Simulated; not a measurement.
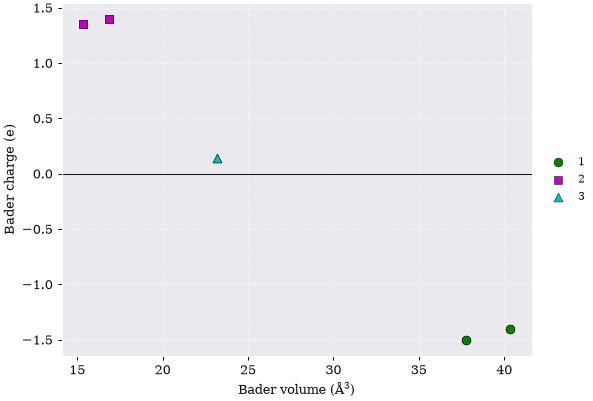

Bader charges of the atoms (positive: electrons lost), against the volumes of their basins.

Calculation on Ca₂CdAs₂, space group Cmc2_1, 10 atoms in the cell, a structure borrowed from another compound.

Computed with an electronic-structure code: DFT with PBEsol, PAW plane waves, no spin polarisation, 6×6×4 k mesh, 420 eV cutoff, Methfessel-Paxton smearing of 0.071 eV.

Question: Which number is which element?

Answer: 1 is As; 2 is Ca; 3 is Cd. The Bader charges are Ca +1.38 e, Cd +0.14 e and As from −1.50 to −1.40 e.

The structure was built from a prototype or by substitution, so it need not be a known phase. The atoms aren't at rest in this cell (largest force 0.4 eV/Å), so the relaxed material can differ.

The run behind this (10 atoms in its input) took 5.1 min of wall time on one thread (processor not recorded). The program was a development build.
